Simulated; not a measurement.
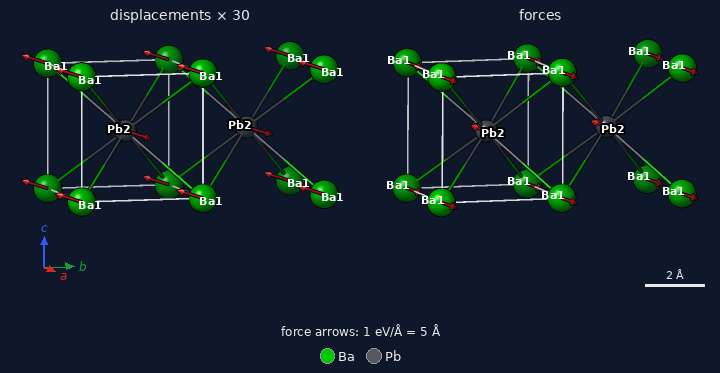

Left: solid BaPb (built on the CsCl type), with red arrows for the displacements applied to it (without the part that the change of the cell carries along). Right: the displaced structure with the computed forces. Besides, the cell is strained by +0.6 % along [1 −1 −3], −0.3 % roughly along [1 1 0], −2.3 % roughly along [2 −2 1] (volume −2.0 %). Style: ball-and-stick. Shown: the cell of the calculation, repeated 1 × 2 × 1 with one cell outlined, slightly off an axis.

Theory: DFT r2SCAN, scalar-relativistic, plane waves, PAW. Set-up: plane-wave cutoff 500 eV; k-point mesh 8 × 8 × 8; occupations gaussian; smearing width 0.05 eV; no spin polarisation.

Where do the forces point?

Answer. Atoms are displaced by 0.03 Å relative to the cell: Ba1 0.03 Å along [0 −3 1], Pb2 0.03 Å along [0 3 −1]. No relaxation follows. The energy rises by 5.5 meV per atom. Pressure: 0.0 GPa before, 0.6 GPa after. The principal stresses (compression positive) are 1.4 GPa along [1 −1 1], 0.3 GPa roughly along [1 −2 −2], 0.1 GPa roughly along [3 2 −1]. The largest forces, 0.13 eV/Å, act on Ba1 and Pb2; on Ba1 it points along [0 3 −1]. The forces point straight back along the displacements (cosine −0.99). Among the bonded contacts that change: Ba–Pb 3.721 → 3.593 to 3.770 Å. The space group (tolerance 0.01 Å) goes from Pm-3m (No. 221) to P1 (No. 1).

Timing: of two timed runs behind this (r2SCAN single point; inputs of 2 atoms), the shorter needed 2.9 s of wall time and the longer 33 s, on 2 threads of Arm Neoverse V2. Launch command: `dft run input.yaml --threads 2 --pin off --max-ram 2662MiB --backend cpu --events-out ev --progress --plain --runs-dir out`. The hosts were shared, so the times are rough. The program was a development build.
